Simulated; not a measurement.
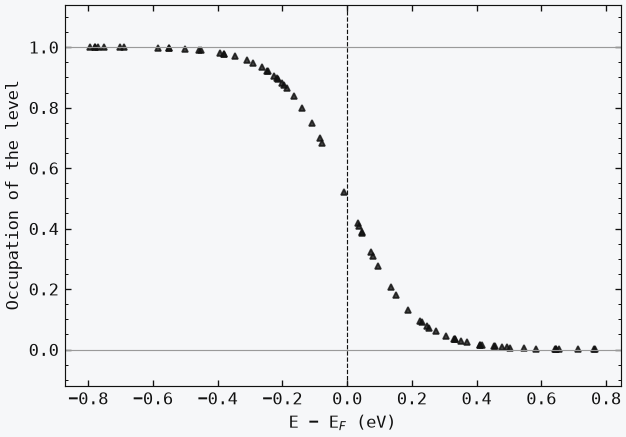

Occupations of the one-electron levels of the k mesh against their energy, from a run on LiBi, space group P4/mmm (No. 123), 2 atoms in the cell, with the program.

Name the smearing function and its width.

Answer. Fermi-Dirac smearing with a width of 0.1 eV. The occupations stay between 0 and 1 and have long exponential tails; the slope at the Fermi level is 1/(4 × width).

Cost: the run behind this (2 atoms in its input) took 36 s of wall time on one thread of Arm Neoverse V1. The host was shared, so the time is rough. The program was a development build.
